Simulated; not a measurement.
# Au (Pm-3m): settings compared

The runs below take Au through relaxation of cell and atoms, single point, with HSEsol, r2SCAN0, r2SCANh.

Program: an electronic-structure code. These are calculated values, not measurements. Logs are shortened: lines on timing, memory, paths and dates and some standing lists are left out, and cuts for length are marked.

**1. The crystal as given**

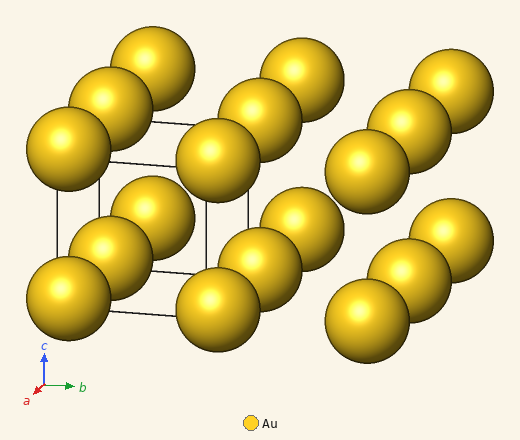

The structure, seen slightly off an axis (gold amber).

The cell was built by a generator and needn't be a form met in nature.

**2. Relaxation of cell and atoms, HSEsol**

File input.yaml:

```yaml
crystal:
  lattice:
    - [2.74841, 0.0, 0.0]
    - [0.0, 2.74841, 0.0]
    - [0.0, 0.0, 2.74841]
  atoms:
    - { symbol: Au, position: [0.5, 0.5, 0.5] }
hamiltonian:
  xc:
    exchange: hjs_pbesol
    correlation: pbesol
    exx: { coeff: 0.25, omega: 0.207 }
  pseudopotentials: { kind: paw }
kpoints:
  mp_grid: { grid: [5, 5, 5] }
scf:
  occupations: { method: fermi_dirac, width: 0.05 }
output:
  forces: true
  stress: true
  eigenvalues: true
  write_density: true
  write_potential: true
  elf: true
  volumetric_format: npy
relax:
  f_tol: 0.01
  max_steps: 40
  cell: { stress_tol: 0.05 }
```

Potentials or basis: built-in PAW.

Started as:

```
dft run input.yaml --threads 2 --pin off --max-ram 5632MiB --backend cpu --events-out ev --progress --plain --runs-dir out
```

What it wrote:

```text
Warning: RAYON_NUM_THREADS=2 ignored (pool sized by the plan → 2); use --threads N
Engine: dft, x86_64-unknown-linux-gnu
Pseudopotentials: kind: paw
Pseudopotential: Au, paw, valence charge 19, recommended cutoff 420 eV (normal), Au.paw
Functional definition: unnamed
  parameter a_1 = 0.25
  parameter omega_1 = 0.207/angstrom
  exchange = pbe_x(mu = 0.12345679012345678) + (-a_1)*hjs_pbesol_x_sr(omega_1) + a_1*exact_x_sr(omega_1)
  correlation = pbe_c(beta = 0.046)
Crystal: 1 atoms, lattice volume = 20.761 Å³
Basis set: ecut = 420 eV, 437 PW (Γ), exchange–correlation on 40×40×40 points (8 copies of the dense FFT grid, shifted against one another)
Bands: 14, of which v1, the nominal top of the filled ones, is band 10 counted from 1 (9 counted from 0)
Symmetry: 48 space group operations
Space group: Pm-3m (ITA 221), of the structure as read, at distance tolerance 2.7e-5 Å
k-points: 10 of 125
Non-local potential: Au, projectors of the file, l = 0: 3, l = 1: 2, l = 2: 2, l = 3: 1
PAW form: soft (Blöchl's): semilocal exchange-correlation on the pseudo side does not see the compensation charge
PAW frozen core: Au, regenerated for the run's functional, and the local potential with it (the file was generated under x = pbe(κ = 0.804, μ = 0.2195149727645171), c = pbe(β = 0.06672455060314922))
PAW one-centre angular grid: Au, 590 points (default); XC on 64 Gauss nodes
Initial density: superposition of atomic densities (neutral atoms: chi_scale 0, normalization atom), corrected by the library's trained network
Initial wavefunctions: pseudopotential atomic-orbital guess
Functional: x = pbesol(κ = 0.804, μ = 0.12345679012345678), c = pbesol(β = 0.046), warm-up for x = hjs_pbesol + 0.25 (exact − hjs_pbesol) at short range (ω = 0.207 Å⁻¹), c = pbesol(β = 0.046)
SCF iter   1: F=—  HF=-13006.652001 eV  |F-HF|=—  |Δ(HF+E_count)|=         —  Δρ=6.28e-3  dr2=8.34e-3  ethr=1.77e-3  ⟨swp⟩=8.3  Hψ=621  notcnv=0
preconditioner: auto → none  [insulator: Δε(μ)=0.811 eV  Ē_g=14.637 eV  σ=0.050 eV  W_gap=0.77  n_scr=6 (ndim 8)  ℏωp=27.0 eV  f_vac=0.010  D(μ)=1.36/eV (n_scr^D=18)]
SCF iter   2: F=—  HF=-13006.650388 eV  |F-HF|=—  |Δ(HF+E_count)|=   1.61e-3  Δρ=2.80e-3  dr2=9.36e-4  ethr=4.39e-5  ⟨swp⟩=3.2  Hψ=346  notcnv=0
SCF iter   3: F=—  HF=-13006.650178 eV  |F-HF|=—  |Δ(HF+E_count)|=   2.10e-4  Δρ=1.14e-3  dr2=1.00e-4  ethr=4.92e-6  ⟨swp⟩=3.0  Hψ=283  notcnv=0
iter 4 solved again at ethr=6.92e-9 eV; its pass at ethr=5.26e-7 eV (dr2=1.31e-6 eV) is discarded
SCF iter   4: F=—  HF=-13006.650214 eV  |F-HF|=—  |Δ(HF+E_count)|=   3.60e-5  Δρ=1.18e-4  dr2=1.25e-6  ethr=6.92e-9  ⟨swp⟩=2.0  Hψ=474  notcnv=0
SCF iter   5: F=—  HF=-13006.650215 eV  |F-HF|=—  |Δ(HF+E_count)|=   4.93e-7  Δρ=7.73e-6  dr2=7.77e-9  ethr=6.58e-9  ⟨swp⟩=3.0  Hψ=259  notcnv=0
SCF iter   6: F=—  HF=-13006.650215 eV  |F-HF|=—  |Δ(HF+E_count)|=   3.67e-9  Δρ=1.32e-6  dr2=1.09e-10  ethr=4.09e-11  ⟨swp⟩=3.0  Hψ=291  notcnv=0
SCF iter   7: F=-13006.650215 eV  HF=-13006.650215 eV  |F-HF|=3.64e-12  |Δ(HF+E_count)|=  6.18e-11  Δρ=5.53e-8  dr2=3.21e-13  ethr=1.00e-12  ⟨swp⟩=3.0  Hψ=251  notcnv=0
[... 174 lines left out ...]
preconditioner: auto → none  [insulator: Δε(μ)=1.067 eV  Ē_g=16.992 eV  σ=0.050 eV  W_gap=0.77  n_scr=6 (ndim 8)  ℏωp=27.7 eV  f_vac=0.000  D(μ)=1.36/eV (n_scr^D=18)]
SCF iter   2: F=-13046.102441 eV  HF=-13046.102441 eV  |F-HF|=1.82e-12  |Δ(HF+E_count)|=  2.36e-11  Δρ=2.94e-7  dr2=7.36e-12  ethr=1.00e-12  ⟨swp⟩=3.2  Hψ=282  notcnv=0
SCF 17 converged in 2 iterations: F = -13046.102441 eV  dr2 = 7.36e-12
  Residual-converged pass: ⟨swp⟩=3.9  Hψ=357  notcnv=0  max |occ|·‖R‖ = 8.6e-9 eV (tolerance 1.0e-8 eV)  dr2=7.38e-12  dr2_onsite=2.31e-12  max |Δocc| = 1.0e-23
hybrid outer 2: dexx = +1.461e-11 eV, tail = 2.04e-11 eV, Δε = 2.34e-5 eV (about 2.71e-6 eV left of the loop's levels)
relax step   5: F+E_penalty+E_count = -13046.10244088 eV  Δ(F+E_penalty+E_count) = +7.565e-4 eV  max|allowed force component| = 0.000e0 eV/Å  Δτ_max = 0.0000 Å  P = -0.016 GPa  Ω = 19.748 Å³  stress off target by 1.61e-2 GPa  SCF on the basis re-selected at this cell (its energy is not comparable with the rows above)  (7 SCF iters)
basis re-selected at this cell: Δ(F+E_penalty+E_count) = +7.565e-4 eV, ΔP = +0.005 GPa vs the last step (what re-selecting the basis moved, of the pressure what is left beyond the Pulay correction that the steps carried, after the strain that the cell walked since its last selection, with what the two solves' SCF thresholds leave and, on support functions, any second-order correction that the steps lacked; it is no measure of the basis error at this ecutwfc). This SCF's stress stands 1.61e-2 GPa from its target on what of the cell is left free (relax.cell.stress_tol is 5.00e-2 GPa) and its largest allowed force component is 0.00e0 eV/Å (relax.f_tol is 1.00e-2 eV/Å): within both
hybrid SCF converged: 2 outer / 7 inner (+0 warm-up), last move |dexx| = 1.46e-11 eV, tail = 2.04e-11 eV
Stability not checked: this state was not tested for a lower state beside it, because the functional holds exact exchange (a hybrid, or Hartree-Fock), whose exchange loop this test does not read (fock_operator; see scf.lower_state_search)
Free energy (F): -13046.102441 eV
Frozen-core exchange: fock
Harris-Foulkes:  -13046.102441 eV  (|F-HF|=1.82e-12)
Internal energy: -13046.092106 eV  (E = F + TS)
E sigma→0 (E₀):  -13046.097274 eV
Entropy (-TS):   -0.010335 eV (-10.335 meV/atom)
Fermi energy:    16.201867 eV
--- Per-component energies (eV) ---
  E_band       = -318.096015
  E_kinetic    = 605.876086
  E_local      = -2024.268418  (includes V_loc(G=0)·N_el)
  E_nonlocal   = 79.758853
  E_hartree    = 853.956683
  E_xc         = -180.556641
  E_vxc        = -216.827903  (∫ρ·V_xc dr)
  E_exx        = -70.936029  (= α·E_x^exact, valence–valence)
  E_paw        = -9579.941731  (= ΣΔE_a)
  E_vpaw       = -328.677172  (= ΣTr[D̂ρ^β])
  E_aug_tail   = 0.001362  (compensation charges beyond the density's cutoff)
  E_ewald      = -2728.297077
  E_core_change = -1.685194  (= ΣΔE_core)
  E_smearing   = -0.010335  (= −TS)
  E_closure    = 0.000000  (closes the sum)
  Σ components = -13046.102441   (vs F -13046.102441, Δ=0.00e0)
--- Forces (eV/Å), atoms counted from 1 ---
  atom   1  Au     0.00000000    -0.00000000     0.00000000
  max |Σ_I F_I| component: 6.31e-30 eV/Å
--- Stress (GPa, compression-positive) ---
       -0.016075       0.000000       0.000000
        0.000000      -0.016075       0.000000
        0.000000       0.000000      -0.016075
  P = ⅓ Tr σ = -0.0161 GPa (-0.161 kbar)
--- Band table (eV; the first three rows and the last of 10) ---
  k-point 0: bands = ["-93.2407", "-43.2790", "-43.2790", "-43.2790", "7.1316", "9.0565", "9.0565", "13.8354", "13.8354", "13.8354", "31.2965", "31.2965", "31.2965", "36.3854"]
  k-point 1: bands = ["-93.2366", "-43.3813", "-43.2724", "-43.2724", "8.0635", "9.2129", "10.1134", "13.2039", "13.2039", "13.8893", "26.3879", "32.8989", "32.8989", "36.2709"]
  k-point 2: bands = ["-93.2300", "-43.5455", "-43.2620", "-43.2620", "9.1352", "9.4776", "12.3183", "12.3183", "13.8561", "13.9779", "20.5223", "33.7341", "36.0775", "36.0775"]
  k-point 9: bands = ["-93.2082", "-43.5029", "-43.5010", "-43.5010", "9.9308", "10.1853", "10.1853", "14.5145", "14.5145", "21.4908", "26.6271", "26.6271", "27.4747", "32.7077"]
--- Relaxed structure (4 steps of the walk, 3 accepted, 1 SCFs on fresh bases) ---
  F+E_penalty+E_count = -13046.10244088 eV   max|allowed force component| = 0.000e0 eV/Å   (the final SCF, on the basis selected at the relaxed cell)
  cell:  # Å, volume = 19.7482 Å³
    - [2.7029761926419282, -1.7654357823549661e-34, -1.1234591342258874e-34]
    - [-4.814824860968089e-35, 2.7029761926419282, 0.0]
    - [-1.1234591342258874e-34, 0.0, 2.7029761926419282]
  atoms:
    - { symbol: Au, position: [0.5, 0.5, 0.5] }
```

Run time: 54 s. Hardware: 2 threads of AMD EPYC, shared host; peak memory 0.6 GiB.

What came out:

```
Free energy                            : -13046.1024 eV
Relaxed volume                         : 19.75 Å³/atom
Relaxed cell                           : a = 2.703 Å, b = 2.703 Å, c = 2.703 Å, α = 90.00°, β = 90.00°, γ = 90.00°
Space group after relaxing (to 0.05 Å) : Pm-3m (No. 221)
Energy gained by relaxing              : 18.4 meV/atom
Ionic steps                            : 4
Pressure after relaxing                : 0.0 GPa
Band gap on the k mesh                 : none (metal or under the smearing width)
```

Step by step:
```csv
step,energy change (eV),largest force (eV/Å),volume (Å³)
1,0.0000,0.0000,20.76
2,-0.0187,0.0000,19.88
3,-0.0192,0.0000,19.75
4,-0.0184,0.0000,19.75
```

Final structure:
```
Au
1.0
     2.70298    0.00000    0.00000
     0.00000    2.70298    0.00000
     0.00000    0.00000    2.70298
Au
1
Direct
  0.50000 0.50000 0.50000
```

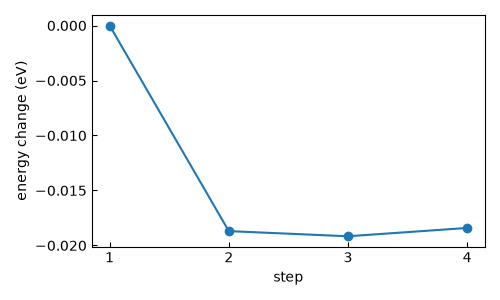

Energy along the run.

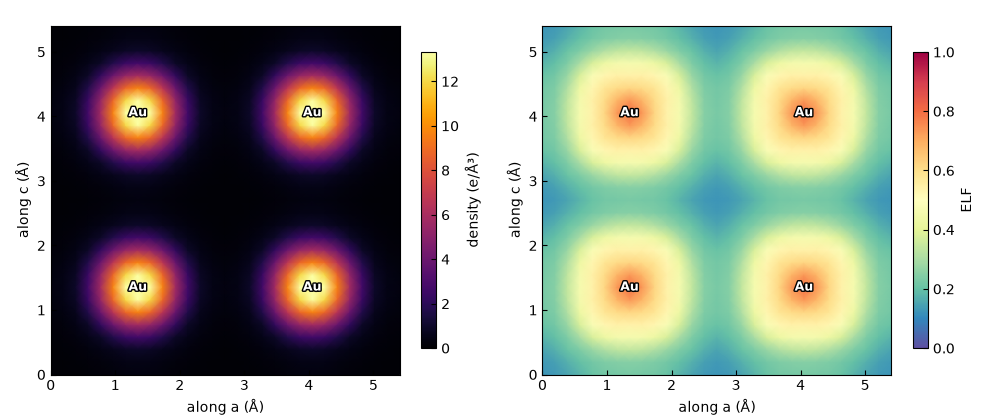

Density (left) and ELF (right) in the ac plane at y = 0.500 (fractional), which holds Au. Only atoms in the plane are labelled; the density scale stops at 13.32 e/Å³. Both are smooth PAW fields of the valence electrons: close to the nuclei they are not physical.

Caveat: the k mesh is coarse (spacing up to 0.46 Å⁻¹), so the values aren't converged, least of all with exact exchange; the plane-wave basis is chosen anew once the cell has moved, so the energies of steps on either side of that aren't comparable; the PAW data sets come from PBE, with cores solved anew for the run's functional, which leaves a small shift of forces and pressure. The run has no spin-orbit coupling, so splittings on Au are missing.

**3. Single point, r2SCAN0**

File input.yaml:

```yaml
crystal:
  lattice:
    - [2.74841, 0.0, 0.0]
    - [0.0, 2.74841, 0.0]
    - [0.0, 0.0, 2.74841]
  atoms:
    - { symbol: Au, position: [0.5, 0.5, 0.5] }
hamiltonian:
  xc: r2scan0
  pseudopotentials: { kind: paw }
kpoints:
  mp_grid: { grid: [5, 5, 5] }
scf:
  occupations: { method: fermi_dirac, width: 0.05 }
output:
  forces: true
  stress: true
  eigenvalues: true
```

Potentials or basis: built-in PAW.

Started as:

```
dft run input.yaml --threads 2 --pin off --max-ram 5632MiB --backend cpu --events-out ev --progress --plain --runs-dir out
```

What it wrote:

```text
Warning: output.stress: scf.convergence.dr2_threshold = 1e-7 eV (the SCF's general default) is looser than the 1e-10 eV advised for a printed stress (1e-10 eV for each atom of the cell: 1). What an SCF threshold leaves in a stress goes as its square root, and in the free energy as the threshold itself, and one threshold admits the most on a small cell: of the crystals measured, under no hybrid functional and no lock of the moments, on runs that ended without the residual-converged pass, on stresses that held no estimate of that error, the worst erred by over 100 MPa in a component at 1e-7 eV an atom and by under 5 at 1e-10. Set scf.convergence.dr2_threshold to 1e-10 eV or tighter. The threshold is an SCF's pass mark: one that does not reach it within its budget of iterations ends unconverged, or closes short of it on a stop that the run arms, and scf.convergence.dr2_threshold's page says what that costs each kind of run
Warning: output.stress: scf.exx.energy_threshold = 1e-6 eV is looser than the 1e-8 eV advised for a stress under a hybrid functional (1e-8 eV for each atom of the cell: 1). Every SCF of the exchange loop can meet its threshold on dr2 while the loop round them stops early: no threshold on dr2 bounds what that leaves in the stress. Set scf.exx.energy_threshold to 1e-8 eV or tighter. The threshold is the loop's pass mark: a loop that does not reach it within its budget of cycles ends unconverged, and scf.exx.energy_threshold's page has the law
Warning: RAYON_NUM_THREADS=2 ignored (pool sized by the plan → 2); use --threads N
[... 2 set-up lines as earlier in the session ...]
Pseudopotential: Au, paw, valence charge 19, recommended cutoff 500 eV (meta_gga), Au.paw
Functional definition: r2SCAN0
  parameter a = 0.25
  parameter k0 = 0.174
  parameter k1 = 0.065
  parameter a1 = 4.9479
  exchange = (1 - a)*r2scan_x(k0 = k0, k1 = k1, a1 = a1) + a*exact_x
  correlation = r2scan_c
Crystal: 1 atoms, lattice volume = 20.761 Å³
Basis set: ecut = 500 eV, 515 PW (Γ), exchange–correlation on 96×96×96 points (64 copies of the dense FFT grid, shifted against one another)
Bands: 14, of which v1, the nominal top of the filled ones, is band 10 counted from 1 (9 counted from 0)
[... 2 set-up lines as earlier in the session ...]
[... 59 lines left out ...]
  E_kinetic    = 605.991486
  E_local      = -2097.232915  (includes V_loc(G=0)·N_el)
  E_nonlocal   = 77.229053
  E_hartree    = 884.766868
  E_xc         = -168.416058
  E_vxc        = -233.645774  (∫ρ·V_xc dr)
  E_exx        = -78.863774  (= α·E_x^exact, valence–valence)
  E_paw        = -9698.311704  (= ΣΔE_a)
  E_vpaw       = -333.841477  (= ΣTr[D̂ρ^β])
  E_aug_tail   = 0.000799  (compensation charges beyond the density's cutoff)
  E_vtau       = 14.849825  (kinetic-family band-sum trace: ∫τ·v_τ [+ j·A + Jᵃ·Aᵃ] dr)
  E_ewald      = -2683.195756
  E_core_change = -2.031413  (= ΣΔE_core)
  E_smearing   = -0.010335  (= −TS)
  E_closure    = -0.000000  (closes the sum)
  Σ components = -13160.073749   (vs F -13160.073749, Δ=0.00e0)
--- Forces (eV/Å), atoms counted from 1 ---
  atom   1  Au     0.00000000    -0.00000000    -0.00000000
  max |Σ_I F_I| component: 3.79e-29 eV/Å
--- Stress (GPa, compression-positive) ---
       -2.870296      -0.000000       0.000000
        0.000000      -2.870296       0.000000
        0.000000       0.000000      -2.870296
  P = ⅓ Tr σ = -2.8703 GPa (-28.703 kbar)
--- Band table (eV; the first three rows and the last of 10) ---
  k-point 0: bands = ["-96.1303", "-45.7837", "-45.7837", "-45.7837", "6.0280", "7.7102", "7.7102", "12.1529", "12.1529", "12.1529", "30.7192", "30.7192", "30.7192", "35.6511"]
  k-point 1: bands = ["-96.1268", "-45.8729", "-45.7781", "-45.7781", "6.9055", "7.8541", "8.7572", "11.5728", "11.5728", "12.2022", "25.7929", "32.2679", "32.2679", "35.8829"]
  k-point 2: bands = ["-96.1212", "-46.0152", "-45.7692", "-45.7692", "7.8550", "8.0959", "10.7518", "10.7518", "12.2837", "12.6552", "19.7220", "33.4919", "35.3932", "35.3932"]
  k-point 9: bands = ["-96.1030", "-45.9795", "-45.9780", "-45.9780", "8.5641", "8.7885", "8.7885", "12.8647", "12.8647", "20.7917", "25.8993", "25.8993", "27.1031", "31.6947"]
```

Wall time 18 s (2 threads of AMD EPYC, shared host); peak memory 0.68 GiB.

Results:

```yaml
Free_energy: -13160.0737 eV
Pressure: -2.9 GPa
Band_gap_on_the_k_mesh: none (metal or under the smearing width)
```

Levels at points of the mesh, in eV from the Fermi level:
```
           k point  band 7  band 8  band 9  band 10  band 11  band 12  band 13  band 14
(0.00, 0.00, 0.00)   -7.55   -3.11   -3.11    -3.11    15.45    15.45    15.45    20.39
```

Caveat: the k mesh is coarse (spacing up to 0.46 Å⁻¹), so the values aren't converged, least of all with exact exchange; the PAW data sets come from PBE, with cores solved anew for the run's functional, which leaves a small shift of forces and pressure; the thresholds are loose for stress. The run has no spin-orbit coupling, so splittings on Au are missing.

**4. Single point, r2SCANh**

input.yaml, as its differences from that of step 3:

```diff
@@ -8,3 +8,3 @@
 hamiltonian:
-  xc: r2scan0
+  xc: r2scanh
   pseudopotentials: { kind: paw }
```

Started as:

```
dft run input.yaml --threads 2 --pin off --max-ram 5632MiB --backend cpu --events-out ev --progress --plain --runs-dir out
```

It took 16 s on 2 threads of AMD EPYC, shared host; peak memory 0.67 GiB.

The run converged. Its results:

```yaml
Free_energy: -13161.9125 eV
Pressure: -2.6 GPa
Band_gap_on_the_k_mesh: none (metal or under the smearing width)
```

Levels at points of the mesh, in eV from the Fermi level:
```
           k point  band 7  band 8  band 9  band 10  band 11  band 12  band 13  band 14
(0.00, 0.00, 0.00)   -6.55   -2.23   -2.23    -2.23    14.81    14.81    14.81    19.78
```

Caveat: the k mesh is coarse (spacing up to 0.46 Å⁻¹), so the values aren't converged, least of all with exact exchange; the PAW data sets come from PBE, with cores solved anew for the run's functional, which leaves a small shift of forces and pressure; the thresholds are loose for stress.

**5. Overview**

```csv
task,level,cell,cutoff (eV),gap on the mesh (eV),pressure (GPa)
relaxation of cell and atoms,HSEsol,relaxed,420,none,0.0
single point,r2SCAN0,as given,500,none,-2.9
single point,r2SCANh,as given,500,none,-2.6
```

Alike in all rows: potentials or basis built-in PAW; no spin polarisation; k mesh 5 × 5 × 5; smearing fermi-dirac 0.05 eV; the mesh is coarse, so values aren't converged.

Caveats: all runs use coarse meshes; the PAW data sets come from PBE, with cores solved anew for the run's functional, which leaves a small shift of forces and pressure; the thresholds are loose for stress (some runs); the plane-wave basis is chosen anew once the cell has moved, so the energies of steps on either side of that aren't comparable (some runs).

Absolute energies hang on the potentials; compare differences alone.
